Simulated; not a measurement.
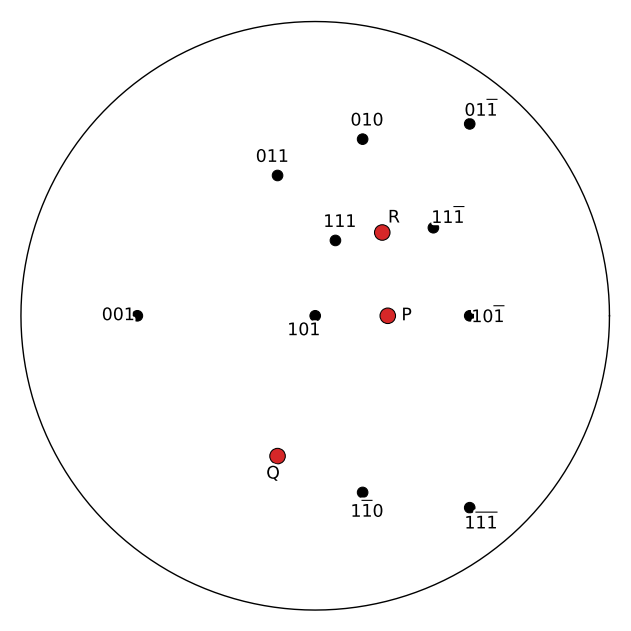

Stereographic projection of plane normals (upper hemisphere) centred on (1 0 1). Crystal: GaP, the input geometry of an electronic-structure calculation (not necessarily at equilibrium); the starting structure was generated, so it need not be a known form of this composition. Symmetry computed with spglib at a tolerance of 0.002 Å; standard conventional cell.

a = 3.842 Å, b = 3.842 Å, c = 6.337 Å, α = 90.00°, β = 90.00°, γ = 120.00°.

> Index the poles marked P, Q, R.

P is (1 0 0), in four indices (1 0 −1 0), 27.7° from the centre; Q is (1 −1 1), in four indices (1 −1 0 1), 52.6° from the centre; R is (1 1 0), in four indices (1 1 −2 0), 39.9° from the centre.

> What is the angle between the normals of (1 −1 1) and (1 0 0), and what are their d_hkl = 1/|g|?

63.7°; d = 2.946 Å and 3.327 Å.

Cost: the HSE06 single point behind this (4 atoms in its input) took 23 s (wall time) on 4 threads (processor not recorded). The program was a development build.
